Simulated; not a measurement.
GaAs

The calculation's input:

```
crystal:
  lattice:
    - [0.0, 2.9464084993, 2.7338352897]
    - [2.9464084993, 0.0, 2.7338352897]
    - [2.9464084993, 2.9464084993, 0.0]
  atoms:
    - { symbol: Ga, position: [0.0, 0.0, 0.0] }
    - { symbol: As, position: [0.25, 0.25, 0.25] }
kpoints:
  mp_grid: { grid: [8, 8, 8] }
  band_path:
    path:
      - [0.0, 0.0, 0.0]
      - [-0.5, -0.5, 0.0]
      - [-0.375, -0.375, 0.25]
      - [-0.375, 0.0, 0.375]
      - [0.0, 0.0, 0.5]
      - [-0.5, -0.25, 0.25]
      - [-0.011963, 0.0, -0.011963]
    npoints: 1
hamiltonian:
  xc: r2scan
scf:
  occupations: { method: fermi_dirac, width: 0.02 }
  n_extra_bands: 8
magnetization:
  noncollinear: true
  spin_orbit: true
output:
  forces: true
  stress: true
  eigenvalues: true
  write_density: true
  write_potential: true
  elf: true
  volumetric_format: npy
```

Below, planes, directions and counts refer to the conventional cell (a = 4.17 Å, b = 4.17 Å, c = 5.47 Å, α = 90.00°, β = 90.00°, γ = 90.00°).

Space group I-4m2; started from the zincblende prototype, which need not be the ambient phase; changed on purpose from its base cell (epitaxial xy strain +4.0%); computed pressure about −3 GPa in this cell.

All numbers below come from DFT, r2SCAN with spin-orbit coupling, plane waves, PAW.

Predict the valence pseudo-density and electron localisation function between the atoms.

Answer. Ga–As (2.49 Å): ρ at the midpoint is about 0.47 e/Å³; the ELF peaks at about 0.80 between the atoms (a covalent bond).

Metal or insulator at this level of theory?

Answer. It is gapped, with a Kohn–Sham gap of 0.29 eV at the computed k-points (the band edges may lie off the mesh, which would make the gap smaller).

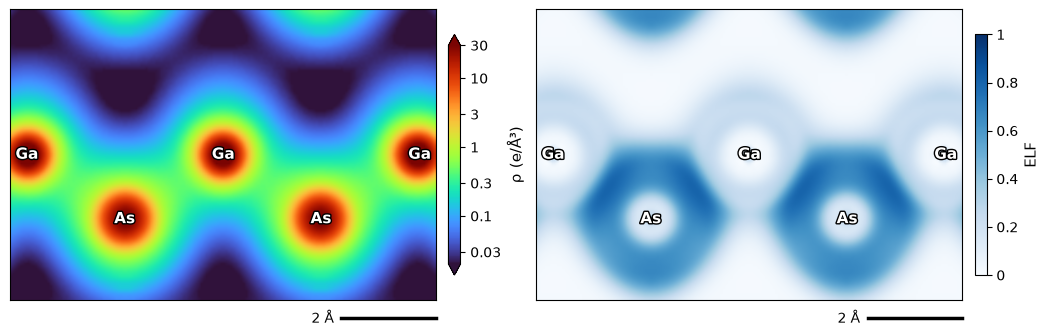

Computed valence pseudo-density and electron localisation function on the (010) plane of the conventional cell, in this order. 

In a PAW calculation such maps are meaningful between the atoms, not at the nuclei.

Timing: the run behind this (2 atoms in its input) took 4.9 s on one NVIDIA H100 GPU, with 2 threads of AMD EPYC 7R13 (Zen 3). The host was shared with other jobs. The program was a development build.
